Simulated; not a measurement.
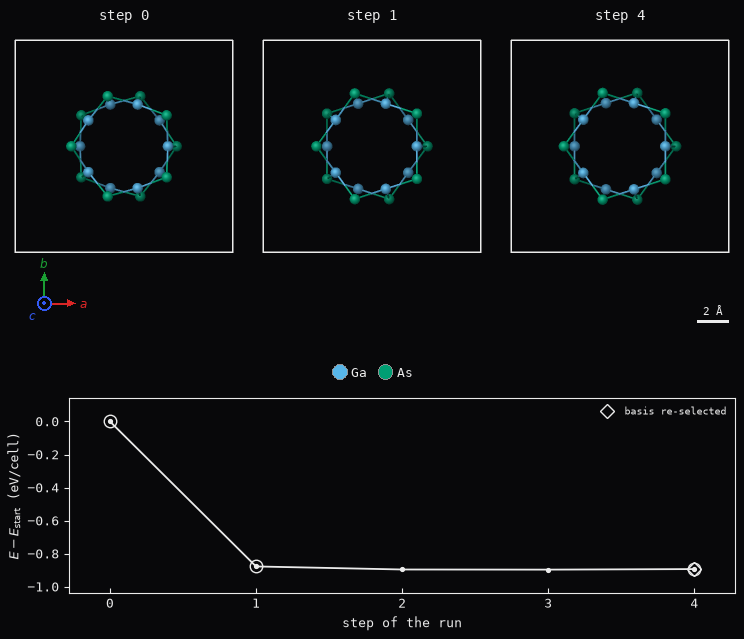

Frames of a relaxation of a wire of composition GaAs, marked on the history of the run. The picture is a ball-and-stick view of the cell of the calculation, with the vacuum cut short, seen along the c axis.

Case: (5,0) tube.

Computed with DFT PBE, scalar-relativistic, plane waves, PAW. Settings: plane-wave cutoff 420 eV; k-point mesh 1 × 1 × 7; occupations gaussian; smearing width 0.05 eV; no spin polarisation; cell relaxed at fixed a, b, alpha, beta, gamma; force threshold 0.02 eV/Å; at most 45 steps.

> Describe the path.

The largest moves relative to the centre of the atoms, 0.23 Å, are those of As atoms. Largest moves by element: As 0.23 Å, Ga 0.10 Å. Along the periodic axis the drawn cell goes c 7.004 → 6.748 Å (−3.7 %). Among the contacts that change: As–Ga 2.371 → 2.433 Å, As–Ga 2.405 → 2.432 Å. Among the angles between lasting bonds that change: As–Ga–As 120.8° → 128.9°, Ga–As–Ga 111.2° → 104.8°, As–Ga–As 119.2° → 114.3°. After 3 accepted moves (4 points after the start) the energy has fallen by 0.893 eV per cell of the calculation. The largest force component goes from 0.9 to 0.0048 eV/Å. The SCF was repeated once at an unchanged geometry on a basis and grid sized afresh for the cell, which shifted the energy by 3.3 meV per cell of the calculation at most. Energy changes below include the shifts from bases selected anew. From step 0 to 1: As atoms move most (0.19 Å), energy −0.877 eV per cell of the calculation. From step 1 to 4: Ga and As atoms move most (0.04 Å), energy −15.9 meV per cell of the calculation.

| step | E − E(0), meV/atom | largest force component, eV/Å | note |
| --- | --- | --- | --- |
| 0 | 0.00 | 0.8975 |  |
| 1 | -43.87 | 0.0934 |  |
| 2 | -44.79 | 0.0192 |  |
| 3 | -44.83 | 0.0048 |  |
| 4 | -44.67 | 0.0048 | same geometry, new basis |

Run time: the PBE cell relaxation behind this (20 atoms in its input) needed 4 min of wall time on 4 threads of Intel Xeon Platinum 8488C (Sapphire Rapids), with a peak memory of 4.6 GiB. Command: `dft run input.yaml --threads 4 --pin off --max-ram 11264MiB --backend cpu --events-out ev --progress --plain --runs-dir out`. The host was shared, so the time is rough. The program was a development build.
